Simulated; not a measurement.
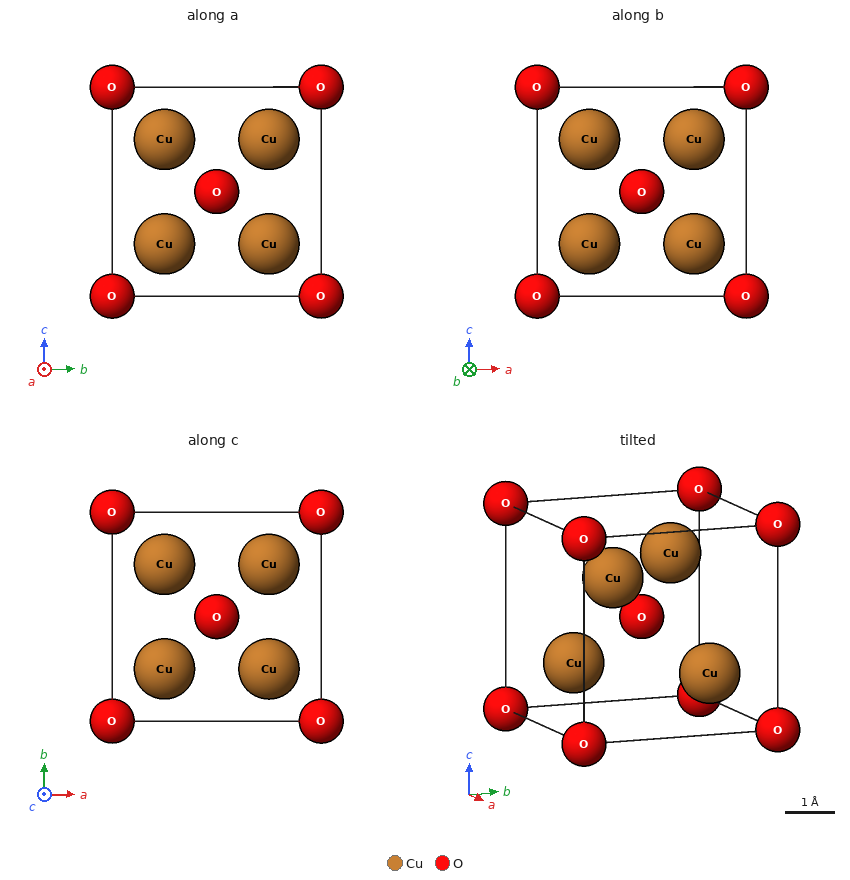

A spheres-only rendering, viewed along the a axis, along the b axis, along the c axis and slightly off an axis. Atoms at the boundary of the unit cell (the box) are drawn once for each face, edge or corner they touch.

Lattice parameters: a = 4.298 Å, b = 4.298 Å, c = 4.298 Å, α = 89.98°, β = 89.98°, γ = 90.02°. Put a along x and b in the xy plane.

Transcribe the picture into a POSCAR file.

```
Cu O
1.0
     4.298    0.000    0.000
    -0.002    4.298    0.000
     0.002    0.002    4.298
Cu O
4 2
Direct
  0.7499 0.7501 0.2499
  0.2499 0.2501 0.2499
  0.7499 0.2501 0.7499
  0.2499 0.7501 0.7499
  0.4998 0.5000 0.5000
  0.0000 0.0002 0.9998
```

It goes back to a structure based on an entry of the Crystallography Open Database. The atoms were relaxed in a fixed cell with DFT PBE, scalar-relativistic, plane waves, PAW.

Timing: the PBE elastic-constant run behind this (6 atoms in its input) took 53 min on one thread of Arm Neoverse V1, with a peak memory of 1.6 GiB. The host was shared, so the time is rough. The program was a development build.
